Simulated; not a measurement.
# The I–V curve of a Re/LiH/Ir junction

Aim: the current through Re/LiH/Ir at finite bias, with the potential solved under that bias. The lower electrode is Re hcp(0001), the upper one Ir fcc(111); the barrier is LiH rock salt(111) (Li and Li faces). In the first transport cell, after relaxation, the nearest pair of electrode and barrier is Re–Li at 2.96 Å, at a slant, at the lower face and Ir–Li at 2.76 Å, at a slant, at the upper one. All share a net of side 2.77 Å, which strains the lower electrode by +0.0 %, the upper one by +1.2 % and the barrier by -2.3 %, against typed lattice constants near PBE's. The first steps treat the bulk electrodes alone.

Method: PBE DFT, plane waves, PAW files, in the first sound run; inputs show where later runs differ.

## Step 1: Starting point

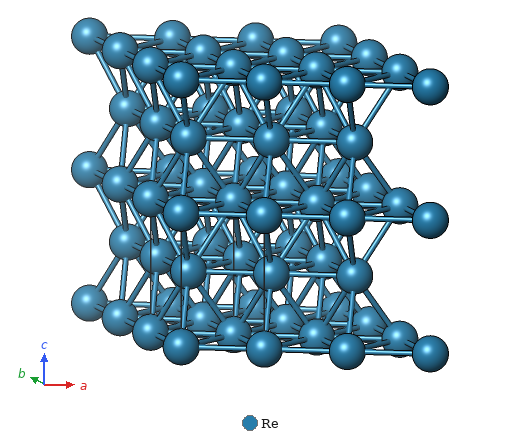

The starting structure, seen slightly off an axis (rhenium blue). 3×3×2 cells are drawn. Some periodic images of atoms are drawn too.

## Step 2: Layer spacing of the electrode, 2 atoms, electrode Re hcp(0001)

The electrode is held to the junction's net and relaxed along the normal; its spacing is used for the ideal lead layers.

input.yaml reads:

```yaml
crystal:
  lattice:
    - [2.77, 0.0, 0.0]
    - [-1.385, 2.3988903685, 0.0]
    - [0.0, 0.0, 4.48]
  atoms:
    - { symbol: Re, position: [0.0, 0.0, 0.0] }
    - { symbol: Re, position: [0.3333333333, 0.6666666667, 0.5] }
kpoints:
  mp_grid: { grid: [18, 18, 7] }
scf:
  occupations: { method: fermi_dirac, width: 0.1 }
  max_iter: 150
hamiltonian:
  xc: pbe
relax:
  f_tol: 0.01
  max_steps: 40
  cell: { fix: [a, b, angles] }
```

Launch:

```sh
$ dft run input.yaml --threads 4 --pin off --max-ram 16384MiB --backend cpu --events-out ev --progress --plain --runs-dir out
```

Numbers of over 12 decimals in the logs are rounded to 6 here.

What it wrote:

```text
Engine: dft, aarch64-unknown-linux-gnu
Pseudopotentials: kind: paw
Pseudopotential: Re, paw, valence charge 15, recommended cutoff 420 eV (normal), Re.paw
Functional definition: PBE
  parameter kappa = 0.804
  parameter beta = 0.066725
  exchange = pbe_x(kappa = kappa, mu = beta*pi^2/3)
  correlation = pbe_c(beta = beta)
Crystal: 2 atoms, lattice volume = 29.769 Å³
Basis set: ecut = 420 eV, 579 PW (Γ), exchange–correlation on 40×40×60 points (8 copies of the dense FFT grid, shifted against one another)
Bands: 19, of which v1, the nominal top of the filled ones, is band 15 counted from 1 (14 counted from 0)
Symmetry: 24 space group operations
Space group: P63/mmc (ITA 194), of the structure as read, at distance tolerance 3.1e-5 Å
k-points: 148 of 2268
Non-local potential: Re, projectors of the file, l = 0: 3, l = 1: 2, l = 2: 2, l = 3: 1
PAW form: soft (Blöchl's): semilocal exchange-correlation on the pseudo side does not see the compensation charge
PAW one-centre angular grid: Re, 590 points (default); XC on 64 Gauss nodes
Initial density: superposition of atomic densities (neutral atoms: chi_scale 0, normalization atom), corrected by the library's trained network
Initial wavefunctions: pseudopotential atomic-orbital guess
Functional: x = pbe(κ = 0.804, μ = 0.219515), c = pbe(β = 0.066725)
SCF iter   1: F=—  HF=-21736.176800 eV  |F-HF|=—  |Δ(HF+E_count)|=         —  Δρ=7.70e-3  dr2=5.97e-3  ethr=1.77e-3  ⟨swp⟩=5.1  Hψ=12455  notcnv=0
preconditioner: auto → none  [metal: Δε(μ)=0.006 eV  Ē_g=6.017 eV  σ=0.100 eV  W_gap=0.02  n_scr=8 (ndim 8)  ℏωp=25.5 eV  f_vac=0.000  D(μ)=1.56/eV (n_scr^D=22)  sad-step TF]
SCF iter   2: F=—  HF=-21736.179472 eV  |F-HF|=—  |Δ(HF+E_count)|=   2.67e-3  Δρ=4.61e-3  dr2=2.25e-3  ethr=1.99e-5  ⟨swp⟩=1.5  Hψ=4338  notcnv=0
SCF iter   3: F=—  HF=-21736.180614 eV  |F-HF|=—  |Δ(HF+E_count)|=   1.14e-3  Δρ=2.43e-4  dr2=5.83e-6  ethr=7.51e-6  ⟨swp⟩=2.3  Hψ=3749  notcnv=0
SCF iter   4: F=—  HF=-21736.180648 eV  |F-HF|=—  |Δ(HF+E_count)|=   3.36e-5  Δρ=5.53e-5  dr2=4.75e-7  ethr=1.94e-8  ⟨swp⟩=2.0  Hψ=4720  notcnv=0
iter 5 did not close the SCF: its close was put off for the readings that it lacked (scf_convergence_deferred on its scf_iter line)
SCF iter   5: F=-21736.180648 eV  HF=-21736.180648 eV  |F-HF|=4.71e-9  |Δ(HF+E_count)|=   5.63e-8  Δρ=1.04e-5  dr2=1.74e-8  ethr=1.58e-9  ⟨swp⟩=3.0  Hψ=5244  notcnv=0
SCF iter   6: F=-21736.180648 eV  HF=-21736.180648 eV  |F-HF|=4.37e-11  |Δ(HF+E_count)|=  8.73e-10  Δρ=2.99e-6  dr2=7.65e-10  ethr=5.79e-11  ⟨swp⟩=2.0  Hψ=9247  notcnv=0
SCF 1 converged in 6 iterations: F = -21736.180648 eV  dr2 = 7.65e-10
  greatest PAW one-centre occupation: 1.000 electrons in one spin orbital (limit 2), on the Re atom at site 1 (counted from 0), in its partial waves of l = 0
relax step   1: F+E_penalty+E_count = -21736.18064752 eV  Δ(F+E_penalty+E_count) = +0.000e0 eV  max|allowed force component| = 7.401e-17 eV/Å  Δτ_max = 0.0000 Å  P = +1.750 GPa  Ω = 29.769 Å³  fix = [a, b, alpha, beta, gamma]  reactions: a +2.103, b +2.103 GPa  (6 SCF iters, dr2 threshold 1.00e-7 eV, accepted)
Crystal: 2 atoms, lattice volume = 29.900 Å³
Initial density: handed on by an earlier stage of this run
Initial wavefunctions: those handed on with the density
iter 1 solved again at ethr=2.77e-7 eV; its pass at ethr=3.10e-3 eV (dr2=8.31e-5 eV) is discarded
SCF iter   1: F=—  HF=-21736.180188 eV  |F-HF|=—  |Δ(HF+E_count)|=         —  Δρ=7.93e-4  dr2=1.39e-4  ethr=2.77e-7  ⟨swp⟩=2.8  Hψ=15192  notcnv=0
preconditioner: auto → none  [metal: Δε(μ)=0.018 eV  Ē_g=5.995 eV  σ=0.100 eV  W_gap=0.05  n_scr=8 (ndim 8)  ℏωp=25.4 eV  f_vac=0.000  D(μ)=1.56/eV (n_scr^D=22)]
SCF iter   2: F=—  HF=-21736.180168 eV  |F-HF|=—  |Δ(HF+E_count)|=   2.00e-5  Δρ=2.44e-4  dr2=7.37e-6  ethr=2.77e-7  ⟨swp⟩=2.4  Hψ=4409  notcnv=0
SCF iter   3: F=—  HF=-21736.180167 eV  |F-HF|=—  |Δ(HF+E_count)|=   9.36e-7  Δρ=6.91e-5  dr2=3.75e-7  ethr=2.46e-8  ⟨swp⟩=2.2  Hψ=3453  notcnv=0
iter 4 did not close the SCF: its close was put off for the readings that it lacked (scf_convergence_deferred on its scf_iter line)
SCF iter   4: F=-21736.180167 eV  HF=-21736.180167 eV  |F-HF|=8.62e-10  |Δ(HF+E_count)|=   1.03e-7  Δρ=2.88e-6  dr2=1.74e-9  ethr=1.25e-9  ⟨swp⟩=1.2  Hψ=2913  notcnv=0
iter 5 did not close the SCF: its close was put off for the readings that it lacked (scf_convergence_deferred on its scf_iter line)
SCF iter   5: F=-21736.180167 eV  HF=-21736.180167 eV  |F-HF|=1.82e-11  |Δ(HF+E_count)|=  8.99e-10  Δρ=4.90e-7  dr2=3.30e-11  ethr=5.81e-12  ⟨swp⟩=2.4  Hψ=5041  notcnv=0
SCF iter   6: F=-21736.180167 eV  HF=-21736.180167 eV  |F-HF|=7.28e-12  |Δ(HF+E_count)|=  1.09e-11  Δρ=1.17e-7  dr2=1.07e-12  ethr=1.00e-12  ⟨swp⟩=1.0  Hψ=6216  notcnv=0
SCF 2 converged in 6 iterations: F = -21736.180167 eV  dr2 = 1.07e-12
relax step   2: F+E_penalty+E_count = -21736.18016723 eV  Δ(F+E_penalty+E_count) = +4.803e-4 eV  max|allowed force component| = 8.558e-17 eV/Å  Δτ_max = 0.0000 Å  P = +0.141 GPa  Ω = 29.900 Å³  energy of the carried Pulay correction = -1.372e-4 eV  fix = [a, b, alpha, beta, gamma]  (6 SCF iters, dr2 threshold 2.00e-7 eV, rejected (line search))
Crystal: 2 atoms, lattice volume = 29.816 Å³
iter 1 solved again at ethr=1.08e-7 eV; its pass at ethr=3.10e-3 eV (dr2=3.25e-5 eV) is discarded
SCF iter   1: F=—  HF=-21736.180738 eV  |F-HF|=—  |Δ(HF+E_count)|=         —  Δρ=5.07e-4  dr2=5.68e-5  ethr=1.08e-7  ⟨swp⟩=2.9  Hψ=15073  notcnv=0
preconditioner: auto → none  [metal: Δε(μ)=0.015 eV  Ē_g=6.015 eV  σ=0.100 eV  W_gap=0.04  n_scr=8 (ndim 8)  ℏωp=25.4 eV  f_vac=0.000  D(μ)=1.56/eV (n_scr^D=22)]
SCF iter   2: F=—  HF=-21736.180750 eV  |F-HF|=—  |Δ(HF+E_count)|=   1.25e-5  Δρ=1.58e-4  dr2=3.05e-6  ethr=1.08e-7  ⟨swp⟩=2.4  Hψ=4445  notcnv=0
SCF iter   3: F=—  HF=-21736.180749 eV  |F-HF|=—  |Δ(HF+E_count)|=   7.47e-7  Δρ=4.43e-5  dr2=1.53e-7  ethr=1.02e-8  ⟨swp⟩=2.2  Hψ=3486  notcnv=0
SCF iter   4: F=—  HF=-21736.180749 eV  |F-HF|=—  |Δ(HF+E_count)|=   4.18e-8  Δρ=1.55e-6  dr2=4.47e-10  ethr=5.10e-10  ⟨swp⟩=1.2  Hψ=2877  notcnv=0
iter 5 did not close the SCF: its close was put off for the readings that it lacked (scf_convergence_deferred on its scf_iter line)
SCF iter   5: F=-21736.180749 eV  HF=-21736.180749 eV  |F-HF|=3.64e-12  |Δ(HF+E_count)|=  1.96e-10  Δρ=2.76e-7  dr2=1.01e-11  ethr=1.49e-12  ⟨swp⟩=2.4  Hψ=5033  notcnv=0
SCF iter   6: F=-21736.180749 eV  HF=-21736.180749 eV  |F-HF|=3.64e-12  |Δ(HF+E_count)|=  3.64e-12  Δρ=6.55e-8  dr2=3.70e-13  ethr=1.00e-12  ⟨swp⟩=4.0  Hψ=11780  notcnv=0
SCF 3 converged in 6 iterations: F = -21736.180749 eV  dr2 = 3.70e-13
relax step   3: F+E_penalty+E_count = -21736.18074929 eV  Δ(F+E_penalty+E_count) = -1.018e-4 eV  max|allowed force component| = 1.295e-16 eV/Å  Δτ_max = 0.0000 Å  P = +1.168 GPa  Ω = 29.816 Å³  energy of the carried Pulay correction = -4.921e-5 eV  fix = [a, b, alpha, beta, gamma]  reactions: a +1.757, b +1.757 GPa  (6 SCF iters, accepted)
Initial wavefunctions: pseudopotential atomic-orbital guess (no wavefunctions were taken with the density)
iter 1 solved again at ethr=1.51e-8 eV; its pass at ethr=3.10e-3 eV (dr2=4.53e-6 eV) is discarded
SCF iter   1: F=—  HF=-21736.180770 eV  |F-HF|=—  |Δ(HF+E_count)|=         —  Δρ=8.16e-6  dr2=2.74e-9  ethr=1.51e-8  ⟨swp⟩=3.6  Hψ=20050  notcnv=0
preconditioner: auto → none  [metal: Δε(μ)=0.014 eV  Ē_g=6.015 eV  σ=0.100 eV  W_gap=0.04  n_scr=8 (ndim 8)  ℏωp=25.4 eV  f_vac=0.000  D(μ)=1.56/eV (n_scr^D=22)]
SCF iter   2: F=—  HF=-21736.180802 eV  |F-HF|=—  |Δ(HF+E_count)|=   3.19e-5  Δρ=4.08e-6  dr2=6.10e-10  ethr=9.15e-12  ⟨swp⟩=2.5  Hψ=5199  notcnv=0
SCF iter   3: F=—  HF=-21736.180802 eV  |F-HF|=—  |Δ(HF+E_count)|=  3.13e-10  Δρ=5.70e-7  dr2=3.31e-11  ethr=2.03e-12  ⟨swp⟩=2.0  Hψ=4963  notcnv=0
iter 4 did not close the SCF: its close was put off for the readings that it lacked (scf_convergence_deferred on its scf_iter line)
SCF iter   4: F=-21736.180802 eV  HF=-21736.180802 eV  |F-HF|=7.28e-12  |Δ(HF+E_count)|=  1.09e-11  Δρ=1.37e-7  dr2=1.90e-12  ethr=1.00e-12  ⟨swp⟩=1.0  Hψ=2812  notcnv=0
iter 5 did not close the SCF: its close was put off for the readings that it lacked (scf_convergence_deferred on its scf_iter line)
SCF iter   5: F=-21736.180802 eV  HF=-21736.180802 eV  |F-HF|=1.82e-11  |Δ(HF+E_count)|=  7.28e-12  Δρ=2.47e-8  dr2=6.88e-14  ethr=1.00e-12  ⟨swp⟩=1.0  Hψ=2812  notcnv=0
iter 6 did not close the SCF: its close was put off for the readings that it lacked (scf_convergence_deferred on its scf_iter line)
SCF iter   6: F=-21736.180802 eV  HF=-21736.180802 eV  |F-HF|=7.28e-12  |Δ(HF+E_count)|=  7.28e-12  Δρ=6.82e-9  dr2=6.00e-15  ethr=1.00e-12  ⟨swp⟩=1.0  Hψ=2812  notcnv=0
iter 7 did not close the SCF: its close was put off for the readings that it lacked (scf_convergence_deferred on its scf_iter line)
SCF iter   7: F=-21736.180802 eV  HF=-21736.180802 eV  |F-HF|=3.64e-12  |Δ(HF+E_count)|=  3.64e-12  Δρ=2.58e-9  dr2=8.16e-16  ethr=1.00e-12  ⟨swp⟩=1.0  Hψ=2812  notcnv=0
SCF iter   8: F=-21736.180802 eV  HF=-21736.180802 eV  |F-HF|=2.18e-11  |Δ(HF+E_count)|=  1.46e-11  Δρ=1.73e-10  dr2=8.85e-18  ethr=1.00e-12  ⟨swp⟩=1.7  Hψ=6477  notcnv=0
SCF 4 converged in 8 iterations: F = -21736.180802 eV  dr2 = 8.85e-18
relax step   4: F+E_penalty+E_count = -21736.18080220 eV  Δ(F+E_penalty+E_count) = -5.291e-5 eV  max|allowed force component| = 1.110e-16 eV/Å  Δτ_max = 0.0000 Å  P = +1.168 GPa  Ω = 29.816 Å³  fix = [a, b, alpha, beta, gamma]  reactions: a +1.756, b +1.756 GPa  stress off target by 9.14e-3 GPa on what of the cell is left free  SCF on the basis re-selected at this cell (its energy is not comparable with the rows above)  (8 SCF iters)
basis re-selected at this cell: Δ(F+E_penalty+E_count) = -5.291e-5 eV, ΔP = -0.000 GPa vs the last step (what re-selecting the basis moved, of the pressure what is left beyond the Pulay correction that the steps carried, after the strain that the cell walked since its last selection, with what the two solves' SCF thresholds leave and, on support functions, any second-order correction that the steps lacked; it is no m [...]
SCF converged after 8 iterations
Free energy (F): -21736.180802 eV
Harris-Foulkes:  -21736.180802 eV  (|F-HF|=2.18e-11)
Internal energy: -21736.128209 eV  (E = F + TS)
E sigma→0 (E₀):  -21736.154505 eV
Entropy (-TS):   -0.052594 eV (-26.297 meV/atom)
Fermi energy:    23.631231 eV
--- Per-component energies (eV) ---
  E_band       = -153.310869
  E_kinetic    = 1081.512001
  E_local      = -1536.676083  (includes V_loc(G=0)·N_el)
  E_nonlocal   = 96.840931
  E_hartree    = 549.900726
  E_xc         = -807.844314
  E_vxc        = -608.014526  (∫ρ·V_xc dr)
  E_paw        = -17317.871474  (= ΣΔE_a)
  E_vpaw       = -286.774493  (= ΣTr[D̂ρ^β])
  E_aug_tail   = -0.000152  (compensation charges beyond the density's cutoff)
  E_ewald      = -3801.989844
  E_smearing   = -0.052594  (= −TS)
  E_closure    = 0.000000  (closes the sum)
  Σ components = -21736.180802   (vs F -21736.180802, Δ=0.00e0)
--- Forces (eV/Å), atoms counted from 1 ---
  atom   1  Re    -0.00000000     0.00000000     0.00000000
  atom   2  Re    -0.00000000    -0.00000000     0.00000000
  max |Σ_I F_I| component: 1.85e-17 eV/Å
--- Stress (GPa, compression-positive) ---
        1.756074       0.000000       0.000000
       -0.000000       1.756074       0.000000
        0.000000       0.000000      -0.009140
  P = ⅓ Tr σ = 1.1677 GPa (11.677 kbar)
--- Relaxed structure (3 steps of the walk, 2 accepted, 1 SCFs on fresh bases) ---
  F+E_penalty+E_count = -21736.18080220 eV   max|allowed force component| = 1.110e-16 eV/Å   (the final SCF, on the basis selected at the relaxed cell)
  cell:  # Å, volume = 29.8161 Å³
    - [2.770000, 0, 0.0]
    - [-1.385000, 2.398890, 0.0]
    - [0.0, 0.0, 4.487046]
  atoms:
    - { symbol: Re, position: [9.251858539620023e-18, -5.08852219630634e-17, 0.0] }
    - { symbol: Re, position: [0.333333, 0.666667, 0.500000] }
```

The job ended after 4.4 s (4 threads of Arm Neoverse V1, shared host; peak memory 0.37 GiB).

Relaxation path:

```csv
step,energy less that of the first step (eV),largest force component (eV/Å),pressure (GPa),volume (Å³)
1,0.0000,0.0000,1.75,29.77
2,0.0005,0.0000,0.14,29.90
3,-0.0001,0.0000,1.17,29.82
4*,-0.0002,0.0000,1.17,29.82
```

Relaxation steps marked * repeat the geometry before them on a plane-wave basis chosen anew for their cell, so energy and pressure can jump there. Relaxation step 2 was tried and not accepted.

The run keeps the 24 symmetry operations that it works with, so distortions that break them were not tested.

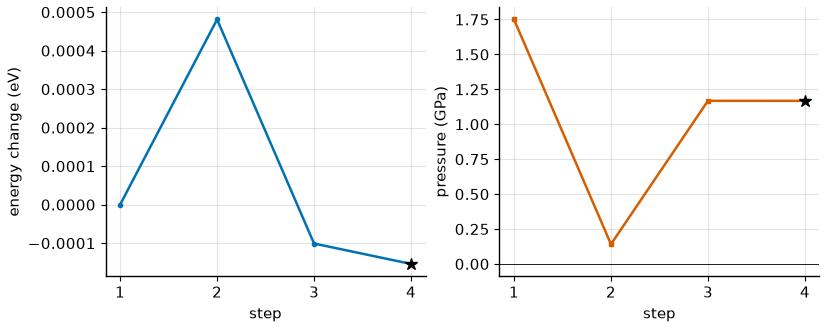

Energy and pressure along the relaxation. Stars mark steps on a basis chosen anew.

```csv
"conventional cell, symmetrised",before,after,change
a (Å),2.770,2.770,+0.0 %
b (Å),2.770,2.770,+0.0 %
c (Å),4.480,4.487,+0.2 %
volume (Å³/atom),14.88,14.91,+0.2 %
```

The relaxed structure:

```cif
data_structure
_symmetry_space_group_name_H-M 'P 1'
_symmetry_Int_Tables_number 1
_cell_length_a 2.7700
_cell_length_b 2.7700
_cell_length_c 4.4870
_cell_angle_alpha 90.000
_cell_angle_beta 90.000
_cell_angle_gamma 120.000
_cell_volume 29.82
loop_
_atom_site_label
_atom_site_type_symbol
_atom_site_fract_x
_atom_site_fract_y
_atom_site_fract_z
_atom_site_occupancy
Re1 Re 0.00000 0.00000 0.00000 1
Re2 Re 0.33333 0.66667 0.50000 1
```

This step gave:

- free energy: -21736.1808 eV
- Fermi energy: 23.63 eV
- pressure: 1.168 GPa

The cell grew by 0.2 % in volume.

[end of part 1 of 5]

[Logs are printed without paths, hosts, clocks, repeated set-up lines and the standing remarks that a program may print on its own settings, such as how far it seeks lower states.]

[Hosts, paths, dates, database ids (printed as entryN), source tags and the programs' standing remarks are cut or masked in the printed files.]
